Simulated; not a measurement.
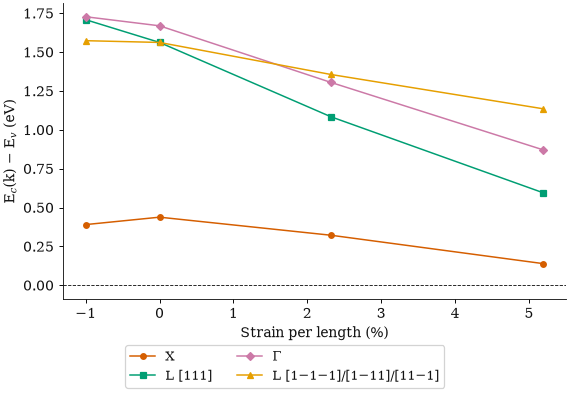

Lowest conduction level at each named k point, counted from the valence-band top at Γ.

System: antifluorite-type Mg$_{2}$Ge, space group Fm-3m (No. 225), 3 atoms in the primitive cell, relaxed with r2SCAN; unstrained, cubic a = 6.366 Å. The cell is strained biaxially in the (111) plane; the length along [111] and the atoms are relaxed again with r2SCAN. Points keep the names of the unstrained cell; those that the strain makes unlike carry their directions on the cubic axes x, y, z. Method: r2SCAN, built-in PAW set, no spin polarisation, no spin-orbit coupling, 8×8×8 k mesh, 500 eV cutoff, Fermi-Dirac smearing of 0.02 eV.

How does the strain split the L points of the conduction band?

Answer. Unstrained, the L points are equivalent. At +5.19 % the lowest conduction level is 0.60 eV at L [111] and 1.14 eV at L [1−1−1]/[1−11]/[11−1] above the valence top, a splitting of 0.54 eV, or 104 meV for each 1 % of strain on average.

Which of these conduction levels is lowest, and does that change?

Answer. The lowest is the one at X, over the whole range, so among these points the gap stays indirect.

The values:
```csv
strain,X (eV),L [111] (eV),Γ (eV),L [1−1−1]/[1−11]/[11−1] (eV)
−1 %,0.39,1.71,1.73,1.57
0 %,0.44,1.56,1.67,1.56
+2.32 %,0.32,1.08,1.30,1.36
+5.19 %,0.14,0.60,0.87,1.14
```

The strain splits the threefold valence top at Γ, and levels count from its highest part. Spin-orbit coupling is left out, which matters for Ge. The PAW data sets were made with another functional. LDA, GGA and most meta-GGA functionals understate gaps. The cell was built by a generator and needn't be a form met in nature.

Run times: 4 timed runs behind this (r2SCAN single point; inputs of 3 atoms) took 1.4 to 4.6 s of wall time each, on 4 threads of Intel Xeon 6975P-C (Granite Rapids), where recorded. Launch command of the longest: `dft run input.yaml --threads 4 --pin off --max-ram 3686MiB --backend cpu --events-out ev --progress --plain --runs-dir out`. Some hosts were shared, so the times are rough. The program was a development build.
